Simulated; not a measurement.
```
Cd F
1.0
     5.48130    0.00000    0.00000
     0.00000    5.48130    0.00000
     0.00000    0.00000    5.48130
Cd F
4 8
Cartesian
  0.0000 0.0000 0.0000
  2.7406 2.7406 0.0000
  2.7406 0.0000 2.7406
  0.0000 2.7406 2.7406
  4.1110 1.3703 1.3703
  1.3703 4.1110 1.3703
  1.3703 1.3703 4.1110
  4.1110 4.1110 4.1110
  1.3703 1.3703 1.3703
  4.1110 4.1110 1.3703
  4.1110 1.3703 4.1110
  1.3703 4.1110 4.1110
```

Space group Fm-3m; a structure from a database of computed crystals, not necessarily the ambient phase; a generated structure, not necessarily the stable one; computed pressure about −3 GPa in this cell.

Method: DFT HSE06, scalar-relativistic, plane waves, PAW.

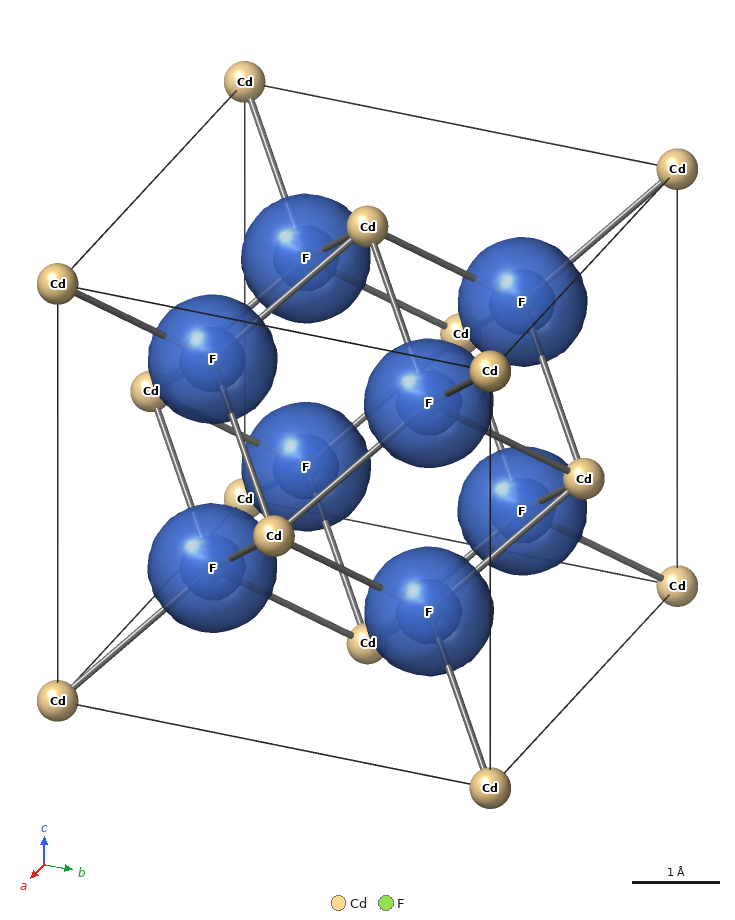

CdF2. Isosurface of the ELF at 0.75 (blue), seen at an oblique angle. Core shells and regions of very low density are left out. Sticks mark near contacts.

Core electrons are frozen (PAW), and the valence fields are smoothed inside the atomic spheres.

> Describe the localisation domains.

At this value the surface marks out eight regions wrapped around F (the valence shell of each), counted in one cell of 12 atoms. Regions shared between cells count once. Profiles from the grid: Cd–F (2.37 Å): the ELF peaks at about 0.80 in the valence shell of F, 0.6 Å from its nucleus, and drops to about 0.05 between the two atoms: no localised pair shows between them.

> Does the calculation make it a metal, or give it a gap?

It is gapped, with a Kohn–Sham gap of 5.0 eV on the k-point mesh, an upper bound to the gap of this method.

Run time: the HSE06 single point behind this (3 atoms in its input) took 14 min of wall time on one thread of Intel Xeon at 2.5 GHz (Skylake/Cascade Lake), with a peak memory of 1.3 GiB. The command was `dft run input.yaml --threads 1 --pin off --max-ram 2560MiB --backend cpu --events-out ev --progress --plain --runs-dir out`. The host was shared, and the program was a development build.
